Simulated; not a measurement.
**AlGa₃N₄: band-structure calculation (part 1 of 2)**

The run: band-structure calculation of AlGa₃N₄ (Cmmm, 8 atoms in the cell). Method and program: DFT, r2SCAN+rVV10, plane waves, PAW, no spin polarisation.

The structure was built on a prototype by a generator; it need not be a known phase. The geometry comes from this level: r2scan-rvv10.

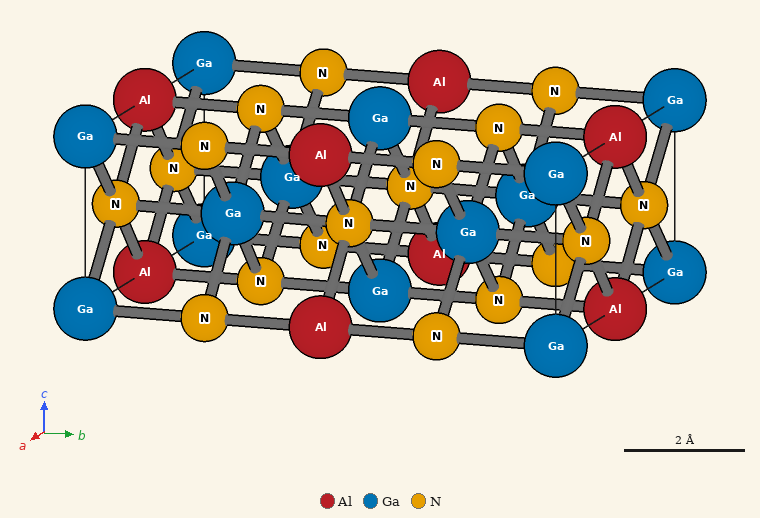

Figure 1. The structure as given in the input (ball-and-stick view of the cell 2 times as large as that of the calculation, set on its symmetry axes, seen slightly off an axis). Near neighbours in the crystal (not all of them lie inside the picture): Al has 6 N at 2.06 Å; Ga has 6 N at 2.08 to 2.11 Å; N has 1 Al at 2.06 Å and 5 Ga at 2.08 to 2.11 Å; N has 2 Al at 2.06 Å and 4 Ga at 2.08 to 2.11 Å.

Summary

```tsv
quantity	value
outcome	converged
space group (tolerance 0.01 Å)	Cmmm (65)
electrons treated	62
free energy	−13449.8215 eV
Fermi energy	13.453 eV
gap on the k-point mesh	1.55 eV
pressure	0.00 GPa
largest force (length of the vector)	0.003 eV/Å
hardware	4 threads of Arm Neoverse V1, 112 GiB of memory available, shared host
wall time	15 s (CPU time 57 s)
peak memory	0.75 GiB
```

The input
```yaml
crystal:
  lattice:
    - [2.9471827219, -4.1684861889, 0.0]
    - [2.9471827219, 4.1684861889, 0.0]
    - [0.0, 0.0, 2.9467715745]
  atoms:
    - { symbol: Al, position: [0.5, 0.5, 0.0] }
    - { symbol: Ga, position: [0.0, 0.5, 0.5] }
    - { symbol: Ga, position: [0.5, 0.0, 0.5] }
    - { symbol: Ga, position: [0.0, 0.0, 0.0] }
    - { symbol: "N", position: [0.2534234198, 0.7465765802, 0.0] }
    - { symbol: "N", position: [0.7432188943, 0.7432188943, 0.5] }
    - { symbol: "N", position: [0.2567811057, 0.2567811057, 0.5] }
    - { symbol: "N", position: [0.7465765802, 0.2534234198, 0.0] }
kpoints:
  mp_grid: { grid: [6, 6, 10] }
  band_path:
    path:
      - [0.0, 0.0, 0.0]
      - [-0.5, 0.5, 0.0]
      - [-0.3749675915, 0.6250324085, 0.0]
      - [0.3749675915, 0.3749675915, 0.0]
      - [0.0, 0.0, 0.5]
      - [0.3749675915, 0.3749675915, 0.5]
      - [-0.3749675915, 0.6250324085, 0.5]
      - [-0.5, 0.5, 0.5]
      - [0.0, 0.5, 0.0]
    npoints: 1
hamiltonian:
  xc: r2scan
  dispersion: rvv10
scf:
  occupations: { method: fermi_dirac, width: 0.03 }
  n_extra_bands: 6
output:
  forces: true
  stress: true
  eigenvalues: true
  write_density: true
  write_potential: true
  elf: true
  volumetric_format: npy
```

Launch command:
```bash
dft run input.yaml --threads 4 --pin off --max-ram 4608MiB --backend cpu --events-out ev --progress --plain --runs-dir out
```

What the program printed
```
scf.n_extra_bands = 6 over 31 filled bands (N_el = 62.0): the run solves 37 bands
Engine: dft, aarch64-unknown-linux-gnu
Pseudopotentials: kind: paw
Pseudopotential: Al, paw, valence charge 3, recommended cutoff 500 eV (meta_gga), Al.paw
Pseudopotential: Ga, paw, valence charge 13, recommended cutoff 500 eV (meta_gga), Ga.paw
Pseudopotential: N, paw, valence charge 5, recommended cutoff 500 eV (meta_gga), N.paw
Functional definition: r2SCAN+rVV10
  parameter k0 = 0.174
  parameter k1 = 0.065
  parameter a1 = 4.9479
  exchange = r2scan_x(k0 = k0, k1 = k1, a1 = a1)
  correlation = r2scan_c + rvv10(11.95, 0.0093)
Crystal: 8 atoms, lattice volume = 72.404 Å³
Basis set: ecut = 500 eV, 1847 PW (Γ), exchange–correlation on 180×180×100 points (64 copies of the dense FFT grid, shifted against one another)
Bands: 37, of which v1, the nominal top of the filled ones, is band 31 counted from 1 (30 counted from 0)
Symmetry: 8 space group operations
Space group: Cmmm (ITA 65), of the structure as read, at distance tolerance 4.2e-5 Å
k-points: 78 of 360
Non-local potential: Al, projectors of the file, l = 0: 2, l = 1: 2, l = 2: 1
Non-local potential: Ga, projectors of the file, l = 0: 2, l = 1: 2, l = 2: 3, l = 3: 1
Non-local potential: N, projectors of the file, l = 0: 2, l = 1: 2, l = 2: 1
PAW form: soft (Blöchl's): semilocal exchange-correlation on the pseudo side does not see the compensation charge
rVV10 density: all electrons in the spheres
PAW frozen core: Al, regenerated for the run's functional (the file was generated under x = pbe(κ = 0.804, μ = 0.2195149727645171), c = pbe(β = 0.06672455060314922))
PAW frozen core: Ga, regenerated for the run's functional (the file was generated under x = pbe(κ = 0.804, μ = 0.2195149727645171), c = pbe(β = 0.06672455060314922))
PAW frozen core: N, regenerated for the run's functional (the file was generated under x = pbe(κ = 0.804, μ = 0.2195149727645171), c = pbe(β = 0.06672455060314922))
PAW one-centre angular grid: Al, 302 points (default); XC on 160 Gauss nodes
PAW one-centre angular grid: Ga, 590 points (default); XC on 160 Gauss nodes
PAW one-centre angular grid: N, 302 points (default); XC on 160 Gauss nodes
Initial density: superposition of atomic densities (neutral atoms: chi_scale 0, normalization atom), corrected by the library's trained network
Initial wavefunctions: pseudopotential atomic-orbital guess
Functional: x = r2scan, c = r2scan + rvv10(b = 11.95, C = 0.0093); τ floored in thin density (d = 2e-4 eV/Å³)
SCF iter   1: F=—  HF=-13449.517361 eV  |F-HF|=—  |Δ(HF+E_count)|=         —  Δρ=1.39e-2  dr2=5.08e-2  dr2_τ=4.27e-1  ethr=1.77e-3  ⟨swp⟩=9.1  Hψ=13048  notcnv=0  defer=2
preconditioner: auto → Resta (q_TF=auto, 2.659 Å⁻¹)  ε∞=4.9  [insulator: Δε(μ)=1.448 eV  Ē_g=17.337 eV  σ=0.030 eV  W_gap=1.00  n_scr=30 (ndim 8)  ℏωp=34.4 eV  f_vac=0.000  D(μ)=0.00/eV (n_scr^D=0)  ε∞_Penn≈4.9]
SCF iter   2: F=—  HF=-13449.824375 eV  |F-HF|=—  |Δ(HF+E_count)|=   3.07e-1  Δρ=7.97e-3  dr2=2.96e-2  dr2_τ=7.09e-4  ethr=8.19e-5  ⟨swp⟩=3.0  Hψ=6440  notcnv=0  defer=136
SCF iter   3: F=—  HF=-13449.821532 eV  |F-HF|=—  |Δ(HF+E_count)|=   2.84e-3  Δρ=4.34e-3  dr2=5.58e-3  dr2_τ=3.74e-4  ethr=4.77e-5  ⟨swp⟩=2.0  Hψ=4039  notcnv=0  defer=136
SCF iter   4: F=—  HF=-13449.821494 eV  |F-HF|=—  |Δ(HF+E_count)|=   3.80e-5  Δρ=4.54e-4  dr2=8.49e-5  dr2_τ=1.47e-5  ethr=9.00e-6  ⟨swp⟩=2.9  Hψ=5114  notcnv=0  defer=136
SCF iter   5: F=—  HF=-13449.821491 eV  |F-HF|=—  |Δ(HF+E_count)|=   2.98e-6  Δρ=1.36e-4  dr2=7.36e-6  dr2_τ=1.15e-6  ethr=1.37e-7  ⟨swp⟩=2.0  Hψ=5085  notcnv=0  defer=136
SCF iter   6: F=—  HF=-13449.821492 eV  |F-HF|=—  |Δ(HF+E_count)|=   1.20e-6  Δρ=5.43e-5  dr2=2.15e-6  dr2_τ=1.70e-7  ethr=1.19e-8  ⟨swp⟩=2.0  Hψ=5139  notcnv=0  defer=136
SCF iter   7: F=—  HF=-13449.821491 eV  |F-HF|=—  |Δ(HF+E_count)|=   6.28e-7  Δρ=1.64e-5  dr2=1.90e-7  dr2_τ=6.71e-9  ethr=3.47e-9  ⟨swp⟩=2.0  Hψ=5052  notcnv=0  defer=136
SCF iter   8: F=-13449.821491 eV  HF=-13449.821491 eV  |F-HF|=1.19e-8  |Δ(HF+E_count)|=   4.67e-8  Δρ=4.65e-6  dr2=1.43e-8  dr2_τ=1.80e-9  ethr=1.61e-10  ⟨swp⟩=14.6  Hψ=20379  notcnv=0
SCF 1 converged in 8 iterations: F = -13449.821491 eV  dr2 = 1.43e-8
  greatest PAW one-centre occupation: 0.997 electrons in one spin orbital (limit 2), on the Ga atom at site 3 (counted from 0), in its partial waves of l = 2
```

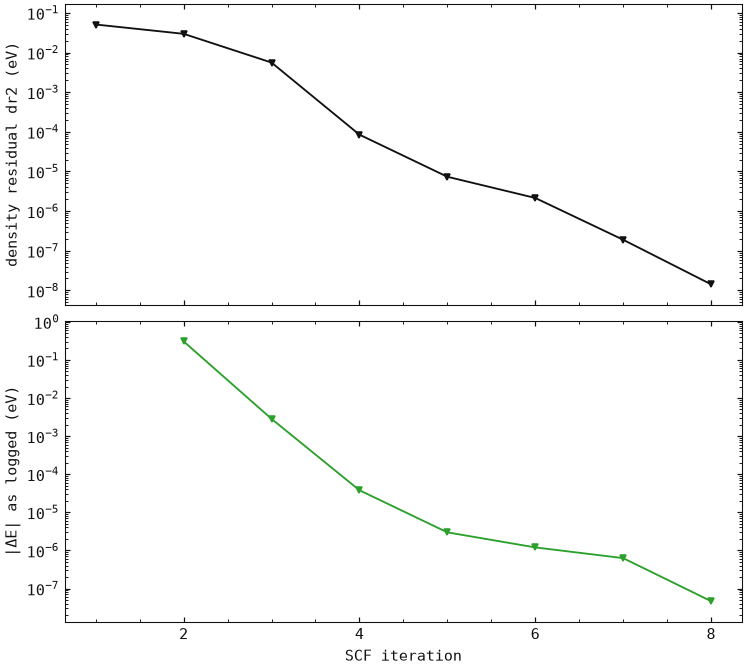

Figure 2. Convergence of the self-consistent field: density residual dr2 and size of the energy change against the SCF iteration. The residual falls at every step.

```
NSCF: frozen V_eff on 9 k-points
SCF converged after 8 iterations
Free energy (F): -13449.821491 eV
Harris-Foulkes:  -13449.821491 eV  (|F-HF|=1.19e-8)
Internal energy: -13449.821491 eV  (E = F + TS)
E sigma→0 (E₀):  -13449.821491 eV
Fermi energy:    13.453035 eV
--- Per-component energies (eV) ---
  E_band       = 146.990575
  E_kinetic    = 909.898312
  E_local      = -5703.447395  (includes V_loc(G=0)·N_el)
  E_nonlocal   = 1492.120289
  E_hartree    = 2685.699689
  E_xc         = -460.709502
  E_vxc        = -549.796777  (∫ρ·V_xc dr)
  E_paw        = -7026.470722  (= ΣΔE_a)
  E_vpaw       = -1402.352074  (= ΣTr[D̂ρ^β])
  E_aug_tail   = 0.000015  (compensation charges beyond the density's cutoff)
  E_vtau       = 29.164038  (kinetic-family band-sum trace: ∫τ·v_τ [+ j·A + Jᵃ·Aᵃ] dr)
  E_ewald      = -5344.774602
  E_core_change = -2.137576  (= ΣΔE_core)
  E_smearing   = -0.000000  (= −TS)
  E_closure    = 0.000000  (closes the sum)
  Σ components = -13449.821491   (vs F -13449.821491, Δ=0.00e0)
--- Forces (eV/Å), atoms counted from 1 ---
  atom   1  Al     0.00000000     0.00000000     0.00000000
  atom   2  Ga     0.00000000     0.00000000     0.00000000
  atom   3  Ga     0.00000000    -0.00000000     0.00000000
  atom   4  Ga     0.00000000     0.00000000     0.00000000
  atom   5  N      0.00000000     0.00289210     0.00000000
  atom   6  N     -0.00138969     0.00000000     0.00000000
  atom   7  N      0.00138969     0.00000000     0.00000000
  atom   8  N      0.00000000    -0.00289210     0.00000000
  max |Σ_I F_I| component: 4.34e-19 eV/Å
--- Stress (GPa, compression-positive) ---
       -0.008536       0.000000       0.000000
        0.000000       0.020624       0.000000
        0.000000       0.000000      -0.011880
  P = ⅓ Tr σ = 0.0001 GPa (0.001 kbar)
--- Band table (eV; the first three rows and the last of 78) ---
  k-point 0: bands = ["-5.5665", "-3.5929", "-2.4276", "-2.3879", "-1.9611", "-1.8965", "-1.8815", "-1.8803", "-1.8431", "-1.8114", "-1.7567", "-1.6531", "-1.6214", "-1.5486", "-1.5228", "-1.4700", "-1.4574", "-1.4427", "0.7926", "3.9875", "4.5490", "5.2908", "9.5837", "9.5874", "11.9775", "12.0181", "12.2879", "12.2917", "12.2936", "12.5492", "12.6125", "14.6786", "16.4717", "18.3762", "18.4625", "20.4562", "22.8659"]
  k-point 1: bands = ["-5.4322", "-3.5386", "-2.6980", "-2.5199", "-1.9361", "-1.8776", "-1.8565", "-1.8051", "-1.7812", "-1.7380", "-1.7056", "-1.6266", "-1.5495", "-1.5433", "-1.5084", "-1.4446", "-1.4032", "-1.3462", "0.7462", "4.1191", "4.6715", "5.4541", "8.8737", "9.7310", "11.3603", "11.5686", "11.7694", "11.8096", "12.1680", "12.3822", "12.3895", "15.3147", "17.0426", "19.0234", "19.0349", "20.9121", "21.4279"]
  k-point 2: bands = ["-5.0414", "-3.3924", "-3.0444", "-2.7186", "-1.8730", "-1.8453", "-1.7922", "-1.7841", "-1.7831", "-1.6849", "-1.6391", "-1.6372", "-1.6156", "-1.5536", "-1.5268", "-1.4470", "-1.0679", "-0.6941", "0.5693", "4.5213", "5.0372", "5.9277", "7.5745", "9.8811", "10.1503", "10.2360", "10.2930", "11.2608", "11.6808", "11.6910", "12.5297", "16.4394", "18.0986", "20.0032", "20.2095", "20.2481", "21.0008"]
  k-point 77: bands = ["-3.7287", "-3.4445", "-2.4258", "-2.3957", "-1.9831", "-1.9271", "-1.8834", "-1.8648", "-1.7635", "-1.7364", "-1.6493", "-1.5969", "-1.5376", "-1.4698", "-1.4681", "-1.4592", "-1.3672", "0.4894", "1.0942", "3.9812", "4.5810", "5.2898", "5.2911", "9.5349", "9.5804", "9.5890", "9.6383", "11.9975", "12.0888", "12.5374", "12.6077", "14.1908", "15.3715", "18.3860", "18.4016", "20.4612", "20.5365"]
```

File bands.tsv
```
# k_distance	band_0	band_1	band_2	band_3	band_4	band_5	band_6	band_7	band_8	band_9	band_10	band_11	band_12	band_13	band_14	band_15	band_16	band_17	band_18	band_19	band_20	band_21	band_22	band_23	band_24	band_25	band_26	band_27	band_28	band_29	band_30	band_31	band_32	band_33	band_34	band_35	band_36
# fermi_ev = 13.453035
# lock_threshold_ev = 1e-6
# [0, 0, 0] at k_distance = 0.000000
# [-0.5, 0.5, 0] at k_distance = 0.753653
# [-0.3749675915, 0.6250324085, 0] at k_distance = 1.020213
# [0.3749675915, 0.3749675915, 0] at k_distance = 1.943206
# [0, 0, 0.5] at k_distance = 3.275740
# [0.3749675915, 0.3749675915, 0.5] at k_distance = 4.075144
# [-0.3749675915, 0.6250324085, 0.5] at k_distance = 4.998137
# [-0.5, 0.5, 0.5] at k_distance = 5.264697
# [0, 0.5, 0] at k_distance = 6.514764
# levels_relative_to = fermi_ev
# free_energy_ev = -13449.821491
```
